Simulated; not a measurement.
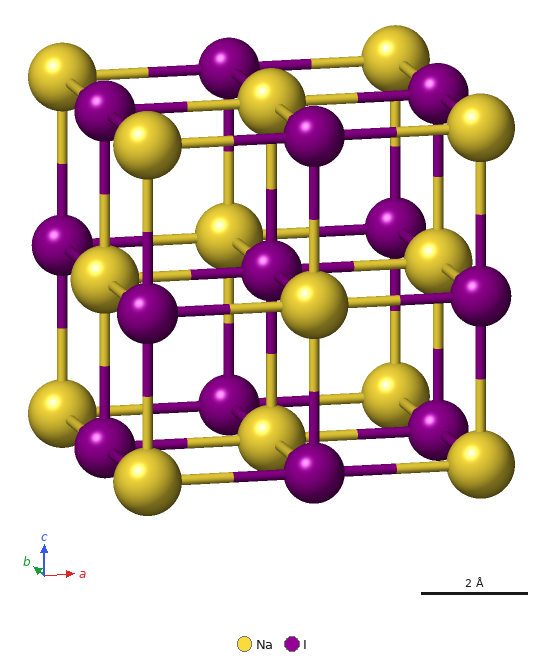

Normal modes of solid NaI (a generated structure), space group Fm-3m (No. 225), at the zone centre. Style: ball-and-stick. Shown: the conventional cell (4 times the calculation's cell), slightly off an axis. Lengths and directions refer to the drawn axes.

Theory: DFT PBE, scalar-relativistic, plane waves, PAW.

Input
```yaml
crystal:
  lattice:
    - [0.0, 3.26456017, 3.26456017]
    - [3.26456017, 0.0, 3.26456017]
    - [3.26456017, 3.26456017, 0.0]
  atoms:
    - { symbol: Na, position: [0.0, 0.0, 0.0] }
    - { symbol: I, position: [0.5, 0.5, 0.5] }
basis:
  ecutwfc: 420
kpoints:
  mp_grid: { grid: [8, 8, 8] }
hamiltonian:
  xc: pbe
scf:
  occupations: { method: fixed }
output:
  eigenvalues: true
phonons:
  method: dfpt
  dielectric: true
  rigid_motions: translations
  eigenvectors: true
  qmesh: [4, 4, 4]
  temperatures: { t_max: 1000, t_step: 100 }
  qpath:
    path:
      - [[0.0, 0.0, 0.0], [0.5, 0.0, 0.5], [0.625, 0.25, 0.625]]
      - [[0.375, 0.375, 0.75], [0.0, 0.0, 0.0], [0.5, 0.5, 0.5], [0.5, 0.25, 0.75], [0.5, 0.0, 0.5]]
    npoints: 8
```

Command:
```bash
dft run input.yaml --threads 1 --pin off --max-ram 2560MiB --backend cpu --events-out ev --progress --plain --runs-dir out
```

Frequencies are those without the non-analytic (LO–TO) term.

List the optical modes.

The calculation's cell holds 2 atoms, so there are 3 optical modes, in 1 level. The optical modes span T₁u. No level is unstable.

```json
{"level": "1", "symmetry": "T₁u", "frequency (cm⁻¹)": "103", "activity": "infrared-active"}
```

The displacement patterns (one member of each degenerate set):

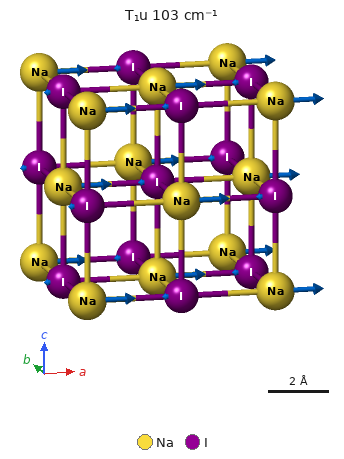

Time and hardware: the PBE phonon run behind this took 16 min on one thread of Arm Neoverse N1, with a peak memory of 1.4 GiB. The host was shared with other jobs. The program was a development build.
